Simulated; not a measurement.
NaI

The calculation's input:

```
crystal:
  lattice:
    - [7.9335779811, 0.0107727157, 0.0608169205]
    - [0.0107727157, 7.9769969151, 0.0194509299]
    - [0.0304084603, 0.0097254649, 3.9762862723]
  atoms:
    - { symbol: Na, position: [0.0150853053, 0.0085408571, -0.0302843327] }
    - { symbol: I, position: [0.2668030322, 0.2278012758, 0.5114513429] }
    - { symbol: Na, position: [0.0093959822, 0.5100801557, 0.0295150259] }
    - { symbol: I, position: [0.2396277834, 0.7591581798, 0.5722841389] }
    - { symbol: Na, position: [0.5210904341, 0.0067435761, -0.010788485] }
    - { symbol: I, position: [0.7281443957, 0.2435616289, 0.4972862854] }
    - { symbol: Na, position: [0.5094348312, 0.51940854, -0.0219624411] }
    - { symbol: I, position: [0.7611983251, 0.7427876278, 0.4973946135] }
kpoints:
  mp_grid: { grid: [2, 2, 4] }
hamiltonian:
  xc: pbesol
scf:
  occupations: { method: fermi_dirac, width: 0.05 }
relax:
  f_tol: 0.01
  cell: {}
  max_steps: 120
output:
  write_density: true
  write_potential: true
  elf: true
  volumetric_format: npy
```

Launched as:

```sh
dft run input.yaml --threads 2 --pin off --max-ram 2211MiB --backend cpu --events-out ev --progress --plain --runs-dir out
```

The fields are those of the run's last geometry, not of the input's.

Space group P6₃/mmc (the run itself found P1); a cell that goes back to a database of computed crystals (as listed there, or changed since), not necessarily the ambient phase; started from the CsCl-221 prototype, which need not be the ambient phase; changed on purpose from its base cell (shaken).

Theory: DFT, PBEsol, plane waves, PAW.

The density is the valence pseudo-density of a PAW calculation; it isn't the true density close to the nuclei.

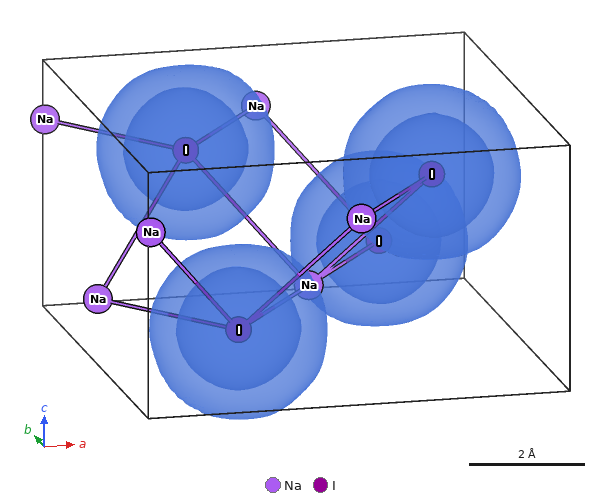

Figure 1. Isosurface of the electron localisation function at 0.7 (blue), seen at an oblique angle. Only the valence region is drawn (cores and ρ < 0.01 e/Å³ removed). Sticks mark near contacts.

Question: Describe the localisation domains.

Answer: The surface consists of four regions wrapped around I (the valence shell of each), counted in one cell of 8 atoms. Regions shared between cells count once. Profiles from the grid: Na–I (3.20 Å): the ELF peaks at about 0.80 in the valence shell of I, 1.4 Å from its nucleus, and falls to about 0 next to Na; a closed-shell, largely ionic contact.

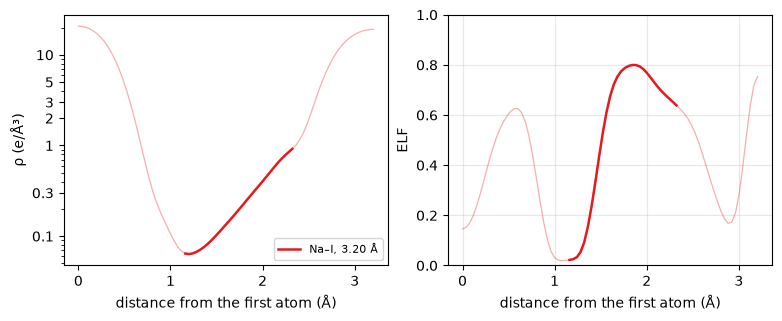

Figure 2. Valence charge density (pseudo) and electron localisation function along straight lines between neighbouring atoms. Thin, pale parts lie inside the atomic spheres.

Question: What kind of bonding do the profiles show?

Answer: Na–I (3.20 Å): ρ at the midpoint is about 0.13 e/Å³, with its minimum of 0.06 e/Å³ about 1.2 Å from Na; the ELF peaks at about 0.80 in the valence shell of I, 1.4 Å from its nucleus, and falls to about 0 next to Na (a closed-shell, largely ionic contact).

Question: Metal or insulator at this level of theory?

Answer: It is gapped, with a Kohn–Sham gap of 3.5 eV on the k-point mesh (the band edges may lie off the mesh, which would make the gap smaller).

Cost: the PBEsol relaxation behind this (8 atoms in its input) took 2 min of wall time on 2 threads of Arm Neoverse V2, with a peak memory of 0.56 GiB. The host was shared with other jobs. The program was a development build.
